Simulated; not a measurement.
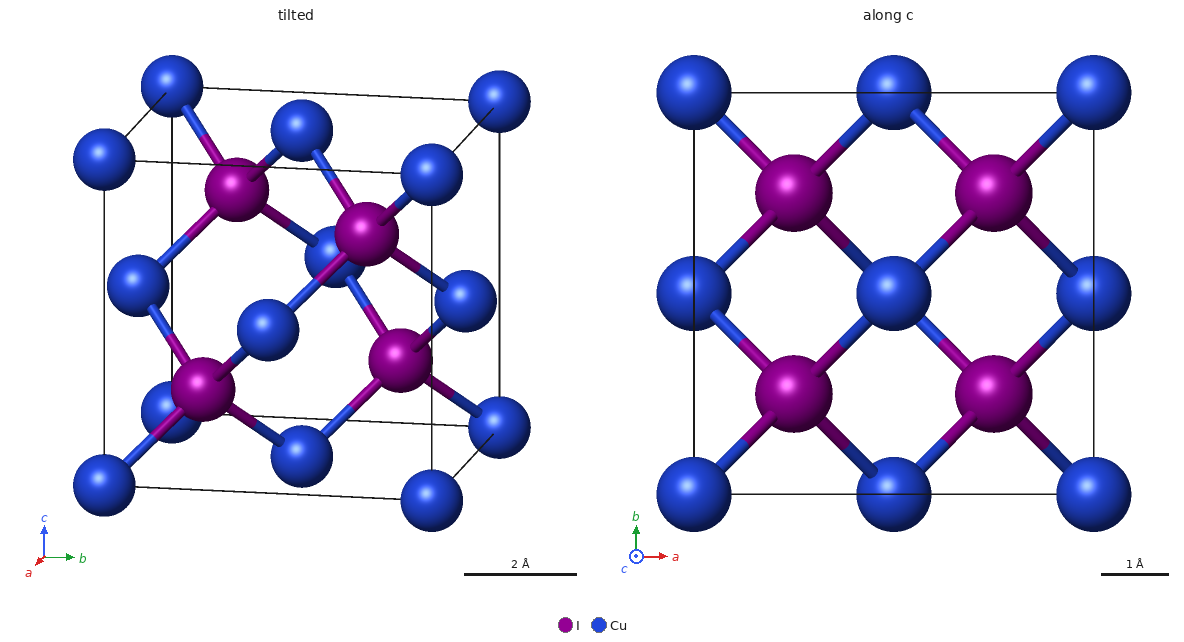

The image is a ball-and-stick drawing of a crystal, viewed slightly off an axis and along the c axis. The edges of the drawn cell (a repeat of the simulation cell) are marked.

CuI, a = 5.994 Å, b = 6.024 Å, c = 6.024 Å, α = 90.00°, β = 90.00°, γ = 90.00°. Strictly the space group is I-4m2 (No. 119, within 0.01 Å). It is a distorted form of a face-centred cubic structure, space group F-43m (No. 216) within 0.25 Å: zinc blende (sphalerite type). The initial geometry was a structure type filled with these elements by a generator (whether the compound takes this form wasn't checked). The cell was then strained or its atoms displaced on purpose. The program was used for an electronic-structure calculation on it.

This one geometry was computed with an electronic-structure code (DFT, plane waves, PAW) at three levels of theory: PBE, HSE06 and r2SCAN. It was relaxed with r2SCAN and then strained.

How does the band gap change with the level of theory?

PBE: a gap of 1.18 eV, direct; r2SCAN: a gap of 1.68 eV, direct; HSE06: a gap of 2.67 eV, direct.

Collect the results in a table.

| level | cutoff (eV) | k-mesh of the run's cell | gap (eV) | pressure (GPa) |
| --- | --- | --- | --- | --- |
| PBE | 420 | 8×8×8 | 1.18 | 1.4 |
| HSE06 | 420 | 6×6×6 | 2.67 | 1.6 |
| r2SCAN | 500 | 8×8×8 | 1.68 | 0.2 |

Gaps are taken on the k-mesh, the band path or extra points of each run.

Wall time of the runs with 2 atoms in the input: PBE single point, 2 s; r2SCAN single point, 5.3 s; HSE06 single point, 45 s. They ran on 4 threads of Arm Neoverse V2. Launch command: `dft run input.yaml --threads 4 --pin off --max-ram 4608MiB --backend cpu --events-out ev --progress --plain --runs-dir out`. This isn't a like-for-like benchmark. The hosts were shared, and the program was a development build.
